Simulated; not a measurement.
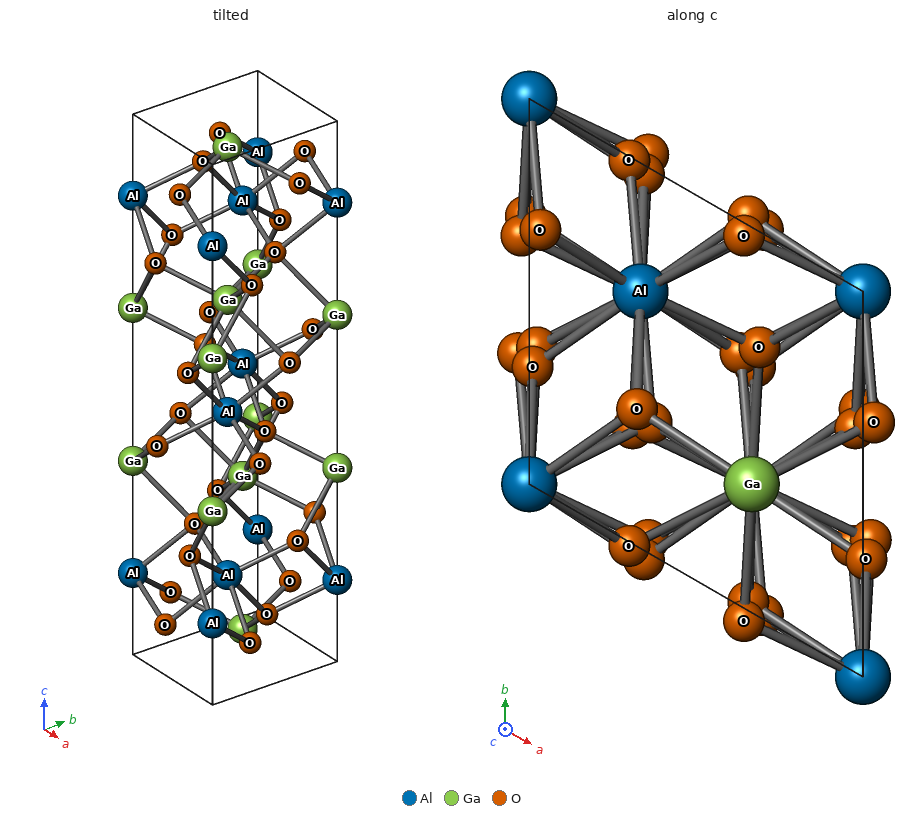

Ball-and-stick representation of a periodic structure, projected slightly off an axis and along the c axis. Lines trace the edges of the conventional unit cell.

AlGaO$_{3}$, space group R-3 (No. 148), a = 4.868 Å, b = 4.868 Å, c = 13.241 Å, α = 90.00°, β = 90.00°, γ = 120.00°. Starting structure: a structure type filled with these elements by a generator (whether the compound takes this form wasn't checked). Earlier steps of the study, as a rule a relaxation of our own, may have changed the cell and positions, so they can lie some per cent off the listed ones. The program was used for an electronic-structure calculation on it.

This one geometry was computed with an electronic-structure code (DFT, plane waves, PAW) at five levels of theory: PBE, PBE0, r2SCAN, PBE with spin-orbit coupling and HSE06. It was relaxed beforehand with r2SCAN.

Q: Which level gives the highest pressure at this volume, and what does that say about its equilibrium volume?

A: Highest: PBE (8.5 GPa) and PBE with spin-orbit coupling (8.5 GPa), which points to the largest equilibrium volume. Lowest, with the smallest volume: PBE0 (-0.7 GPa) and HSE06 (-0.6 GPa). Levels within 0.5 GPa of each other can't be told apart.

Q: How does the band gap change with the level of theory?

A: PBE with spin-orbit coupling: a gap of 4.22 eV, indirect; PBE: a gap of 4.22 eV, indirect; r2SCAN: a gap of 4.98 eV, indirect; HSE06: a gap of 6.04 eV, indirect; PBE0: a gap of 6.78 eV, indirect.

Q: Collect the results in a table.

A:
| level | cutoff (eV) | k-mesh of the run's cell | gap (eV) | pressure (GPa) |
| --- | --- | --- | --- | --- |
| PBE | 420 | 6×6×6 | 4.22 | 8.5 |
| PBE0 | 420 | 4×4×4 | 6.78 | -0.7 |
| r2SCAN | 500 | 6×6×6 | 4.98 | 0.0 |
| PBE with spin-orbit coupling | 420 | 6×6×6 | 4.22 | 8.5 |
| HSE06 | 420 | 4×4×4 | 6.04 | -0.6 |

Gaps are taken on the k-mesh or band path of each run.

Cost: 5 timed runs behind this (inputs of 10 atoms) needed 4.9 to 95 s of wall time each (median 26 s), on 4 threads of Arm Neoverse V1. Among them: PBE band structure, 4.9 s; r2SCAN single point, 8.4 s; HSE06 single point, 94 s; PBE0 single point, 95 s. Launch command: `dft run input.yaml --threads 4 --pin off --max-ram 6451MiB --backend cpu --events-out ev --progress --plain --runs-dir out`. This isn't a like-for-like benchmark. The hosts were shared, so the times are rough. The program was a development build.
